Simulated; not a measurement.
## Two runs on BN

System: BN (Fm-3m, 2 atoms in the cell).
Method of run A: DFT, LDA, PAW with the program's default frozen-core files, scalar-relativistic, no spin polarisation.

Its volume is 0.94 times that of the source entry. Text and figures count atoms from 1; the logs count them from 0 in places.

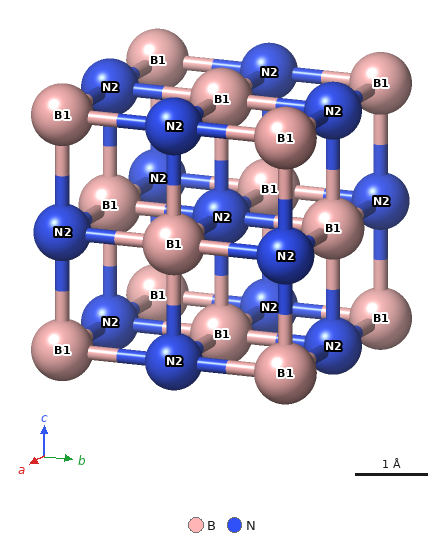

The structure (ball-and-stick view of the cell 4 times as large as that of the calculation, set on its symmetry axes, seen slightly off an axis; atoms are numbered from 1 in the order of the input). Near neighbours in the crystal (not all of them lie inside the picture): B has 6 N at 1.69 Å; N has 6 B at 1.69 Å.

### The input, run A
```yaml
crystal:
  lattice:
    - [0.0, 1.6943945236, 1.6943945236]
    - [1.6943945236, 0.0, 1.6943945236]
    - [1.6943945236, 1.6943945236, 0.0]
  atoms:
    - { symbol: B, position: [0.0, 0.0, 0.0] }
    - { symbol: "N", position: [0.5, 0.5, 0.5] }
kpoints:
  mp_grid: { grid: [15, 15, 15] }
scf:
  occupations: { method: fermi_dirac, width: 0.05 }
hamiltonian:
  xc: lda
  pseudopotentials: { kind: paw }
output:
  forces: true
  stress: true
  eigenvalues: true
  populations: true
```

Command:
```bash
dft run input.yaml --threads 1 --pin off --max-ram 2048MiB --backend cpu --events-out ev --progress --plain --runs-dir out
```

Hardware: 1 thread of Arm Neoverse V2, 24 GiB of memory available, shared host.

### Output, shortened to warnings, some set-up lines, iterations and results (run A)
```
Basis set: ecut = 420 eV, 181 PW (Γ)
Symmetry: 48 space group operations
k-points: 120 of 3375
Initial density: superposition of atomic densities (neutral atoms: chi_scale 0, normalization atom), corrected by the library's trained network
[...]
SCF iter   1: F=—  HF=-522.988932 eV  |F-HF|=—  |Δ(HF+E_count)|=         —  Δρ=1.27e-2  dr2=9.12e-3  ethr=1.77e-3  ⟨swp⟩=4.6  Hψ=6168  notcnv=0
SCF iter   2: F=—  HF=-522.986744 eV  |F-HF|=—  |Δ(HF+E_count)|=   2.19e-3  Δρ=3.75e-3  dr2=7.96e-4  ethr=1.14e-4  ⟨swp⟩=2.4  Hψ=2437  notcnv=0
SCF iter   3: F=—  HF=-522.986550 eV  |F-HF|=—  |Δ(HF+E_count)|=   1.94e-4  Δρ=1.80e-3  dr2=7.20e-5  ethr=9.94e-6  ⟨swp⟩=2.0  Hψ=1239  notcnv=0
SCF iter   4: F=—  HF=-522.986576 eV  |F-HF|=—  |Δ(HF+E_count)|=   2.60e-5  Δρ=1.50e-4  dr2=5.41e-7  ethr=9.00e-7  ⟨swp⟩=1.9  Hψ=1261  notcnv=0
SCF iter   5: F=-522.986576 eV  HF=-522.986576 eV  |F-HF|=1.84e-9  |Δ(HF+E_count)|=   2.62e-7  Δρ=6.48e-6  dr2=2.44e-9  ethr=6.77e-9  ⟨swp⟩=1.6  Hψ=1130  notcnv=0
SCF iter   6: F=-522.986576 eV  HF=-522.986576 eV  |F-HF|=2.05e-12  |Δ(HF+E_count)|=  7.86e-10  Δρ=4.47e-7  dr2=6.01e-12  ethr=3.05e-11  ⟨swp⟩=1.5  Hψ=2938  notcnv=0
SCF 1 converged in 6 iterations: F = -522.986576 eV  dr2 = 6.01e-12
SCF converged after 6 iterations
Free energy (F): -522.986576 eV
Harris-Foulkes:  -522.986576 eV  (|F-HF|=2.05e-12)
Internal energy: -522.986576 eV  (E = F + TS)
E sigma→0 (E₀):  -522.986576 eV
Fermi energy:    17.182357 eV
--- Per-component energies (eV) ---
  E_band       = 54.867069
  E_kinetic    = 189.193241
  E_local      = -118.344971  (includes V_loc(G=0)·N_el)
  E_nonlocal   = 58.330932
  E_hartree    = 33.463785
  E_xc         = -93.924391
  E_vxc        = -117.388699  (∫ρ·V_xc dr)
  E_paw        = -191.179740  (= ΣΔE_a)
  E_vpaw       = -23.851125  (= ΣTr[D̂ρ^β])
  E_aug_tail   = 0.000101  (compensation charges beyond the density's cutoff)
  E_ewald      = -400.651410
  E_core_change = 0.125878  (= ΣΔE_core)
  E_smearing   = -0.000000  (= −TS)
  E_closure    = 0.000000  (closes the sum)
  Σ components = -522.986576   (vs F -522.986576, Δ=0.00e0)
--- Forces (eV/Å), atoms counted from 1 ---
  atom   1  B     -0.00000000     0.00000000     0.00000000
  atom   2  N      0.00000000    -0.00000000    -0.00000000
  max |Σ_I F_I| component: 1.46e-29 eV/Å
--- Stress (GPa, compression-positive) ---
       28.969481      -0.000000       0.000000
       -0.000000      28.969481       0.000000
        0.000000      -0.000000      28.969481
  P = ⅓ Tr σ = 28.9695 GPa (289.695 kbar)
--- Löwdin populations: 2 sites ---
  site symbol       q [e]
     0      B      2.5929
     1      N      5.3773
  spilling = 0.003725 (of n_electrons = 8.000000)
```

The input of run B differs as follows (lines with − go, lines with + come):
```diff
-  pseudopotentials: { kind: paw }
+  pseudopotentials: { kind: all_electron, lapw: { basis_error: 0.001 } }
```

How does run B compare with run A?

The total energies belong to different models, so their difference says nothing on which is more stable or more accurate. The pressure goes from 28.97 to 29.29 GPa. The number of SCF iterations is the same. The plane waves at Γ go from 181 to 169.

### Output, shortened to warnings, some set-up lines, iterations and results (run B)
```
Basis set: ecut = 389.3697281507889 eV, 169 PW (Γ), exchange–correlation at level 2
Symmetry: 48 space group operations
k-points: 120 of 3375
Initial density: superposition of atomic densities (chi_scale 0.1, normalization cell, long waves kept (reshape's long-wave potential 0.00 eV rms))
[...]
SCF iter   1: F=—  HF=-2150.382767 eV  |F-HF|=—  |Δ(HF+E_count)|=         —  Δρ=1.53e-1  dr2=1.57e0  ethr=1.31e-2  ⟨swp⟩=2.0  Hψ=9730  notcnv=0
SCF iter   2: F=—  HF=-2149.545833 eV  |F-HF|=—  |Δ(HF+E_count)|=   8.37e-1  Δρ=3.72e-2  dr2=8.32e-2  ethr=6.92e-4  ⟨swp⟩=2.0  Hψ=6380  notcnv=0
SCF iter   3: F=—  HF=-2149.477453 eV  |F-HF|=—  |Δ(HF+E_count)|=   6.84e-2  Δρ=1.82e-2  dr2=1.64e-2  ethr=6.92e-4  ⟨swp⟩=2.1  Hψ=3623  notcnv=0
SCF iter   4: F=—  HF=-2149.475097 eV  |F-HF|=—  |Δ(HF+E_count)|=   2.36e-3  Δρ=1.47e-3  dr2=1.06e-4  ethr=1.36e-4  ⟨swp⟩=2.0  Hψ=3154  notcnv=0
SCF iter   5: F=—  HF=-2149.475086 eV  |F-HF|=—  |Δ(HF+E_count)|=   1.12e-5  Δρ=1.53e-4  dr2=1.29e-6  ethr=8.85e-7  ⟨swp⟩=2.0  Hψ=3120  notcnv=0
SCF iter   6: F=-2149.475085 eV  HF=-2149.475085 eV  |F-HF|=8.52e-9  |Δ(HF+E_count)|=   1.02e-6  Δρ=1.59e-5  dr2=1.29e-8  ethr=1.07e-8  ⟨swp⟩=2.6  Hψ=3246  notcnv=0
SCF 1 converged in 6 iterations: F = -2149.475085 eV  dr2 = 1.29e-8
SCF converged after 6 iterations
Free energy (F): -2149.475085 eV
Harris-Foulkes:  -2149.475085 eV  (|F-HF|=8.52e-9)
Internal energy: -2149.475085 eV  (E = F + TS)
E sigma→0 (E₀):  -2149.475085 eV
Fermi energy:    17.529707 eV
--- Per-component energies (eV) ---
  E_band       = -969.129978
  E_kinetic    = 2142.676921
  E_xc         = -284.555785
  E_electrostatic = -4007.596221  (all electrons and nuclei)
  E_smearing   = -0.000000  (= −TS)
  E_closure    = 0.000000  (closes the sum)
  E_atoms      = -2133.513677  (free atoms, spherical and without spin; not in F)
  Σ components = -2149.475085   (vs F -2149.475085, Δ=0.00e0)
  Basis errors (estimates in eV, not in F): energy 4.2e-4 per atom: plane waves 4.1e-4 (2.4e-4 summed), levels above the bands 8.4e-109, relativity 3.6e-9, radial functions 9.5e-6, core shells 0.0e0; eigenvalues (radial functions only) 1.6e-5; not estimated: angular momenta, meshes, grids; target …
--- Forces (eV/Å), atoms counted from 1 ---
  atom   1  B     -0.00000000     0.00000000    -0.00000000
  atom   2  N      0.00000000     0.00000000     0.00000000
  max |Σ_I F_I| component: 2.73e-30 eV/Å
--- Stress (GPa, compression-positive) ---
       29.292826      -0.000000      -0.000000
       -0.000000      29.292826      -0.000000
       -0.000000      -0.000000      29.292826
  P = ⅓ Tr σ = 29.2928 GPa (292.928 kbar)
--- Löwdin populations: 2 sites ---
  site symbol       q [e]
     0      B      4.5609
     1      N      7.4088
  spilling = 0.002523 (of n_electrons = 12.000000)
```

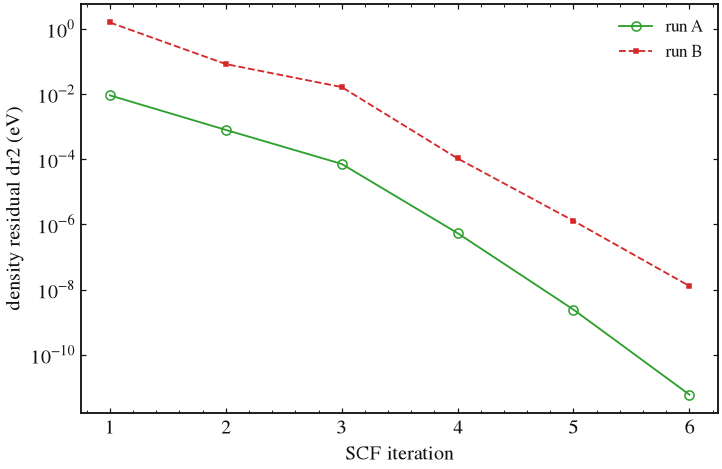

Convergence of the two runs: density residual dr2 against the SCF iteration. Run A takes 6 iterations in all, and run B takes 6.

### The two runs side by side

```csv
quantity,run A,run B
outcome,converged,converged
free energy per atom (eV),−261.4933,−1074.7375
gap on the mesh (eV),2.13,2.12
pressure (GPa),28.97,29.29
largest force (eV/Å),0.000,0.000
SCF iterations,6,6
irreducible k-points,120,120
plane waves at Γ,181,169
wall time (shared host),0.97 s,5.8 s
```

For both runs: The cell is under a pressure of 29 GPa at this level, so it is not at its volume of zero pressure.
